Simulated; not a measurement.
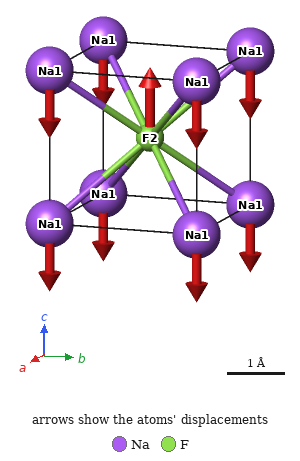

One vibrational mode of a crystal of NaF (a generated structure) at a fixed volume at the zone centre. The red arrows are the displacements of the atoms (eigenvector over the root of the mass), of arbitrary overall length and sign. A ball-and-stick model of the cell of the calculation, seen slightly off an axis.

Computed with DFT r2SCAN+D3(BJ), scalar-relativistic, plane waves, PAW. (plane-wave cutoff 500 eV; k-point mesh 8 × 8 × 8; occupations fixed; no spin polarisation)

Frequencies are those without the non-analytic (LO–TO) term.

Question: What mode is this, and where does it lie in the spectrum?

Answer: This is the T₁u mode (triply degenerate; one member of the set is drawn) at 205 cm⁻¹, the only optical level, infrared-active by symmetry. The F sublattice moves against the Na sublattice, along c; the kinetic energy is shared as F 55 %, Na 45 %. Its infrared intensity is 7.1 (D/Å)²/amu for the set. The value is the transverse one; the longitudinal partner lies at 408 cm⁻¹.

The r2SCAN+D3(BJ) phonon run behind this took 3 min of wall time on one thread of Intel Xeon at 2.5 GHz (Skylake/Cascade Lake), with a peak memory of 2.2 GiB. The host was shared with other jobs. The program was a development build.
